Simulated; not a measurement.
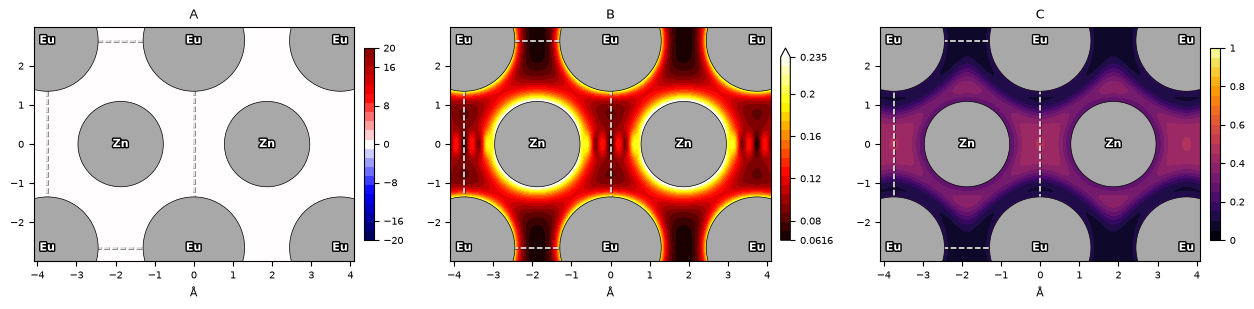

EuZn: 3 fields on the (101̄) plane of the conventional cell, with unlabelled colour scales. Grey discs cover the atomic cores.

Space group Pm-3m; a generated structure, not necessarily the stable one; built by placing these elements on a known structure type; no Hubbard U on the f states and no spin–orbit coupling; spin-polarised.

Theory: DFT PBE, scalar-relativistic, plane waves, PAW.

The panels show electron localisation function, spin density and valence pseudo-density in some order. Assign them.

Answer. Panel A: spin density (confined to the magnetic sites and close to zero elsewhere). Panel B: valence pseudo-density. Panel C: electron localisation function. From the grid: Eu–Zn (3.24 Å): the density is about 0.12 e/Å³ at the midpoint; the ELF is about 0.15 at the midpoint (no shared electron pair shows on this line).

The PBE cell relaxation behind this (2 atoms in its input) took 20 s on 4 threads of Arm Neoverse V1, with a peak memory of 0.51 GiB. The host was shared with other jobs. The program was a development build.
